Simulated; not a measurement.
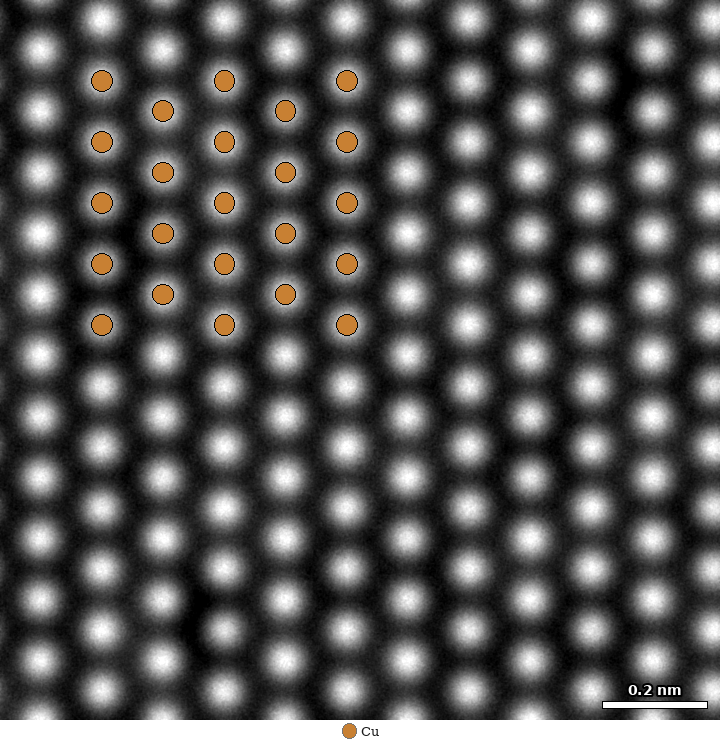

iDPC-like image of Cu (P6/mmm, No. 191) along [201]. Simulated as the projected potential of neutral atoms (B = 0.3 Å²) blurred by a 0.50 Å probe, the thin-sample limit of integrated differential phase contrast. Shot noise and the speckle of an amorphous layer were added. Model: the end point of a relaxation with the program, DFT, PBE, plane waves (420 eV) with PAW, scalar-relativistic; the starting structure was generated, so it need not be a known form of this composition.

Coloured dots in one corner mark the columns of the model.

**Interpret the image.**

The columns repeat on a centred rectangular net of 1.19 × 2.38 Å (plane group c2mm). All columns are alike (Cu). The shortest distance between visible columns is 1.19 Å in projection. Along the beam the structure repeats every 8.62 Å (by the cell; the image doesn't show it).

The PBE relaxation behind this (3 atoms in its input) took 42 s of wall time on one thread (processor not recorded). The program was a development build.
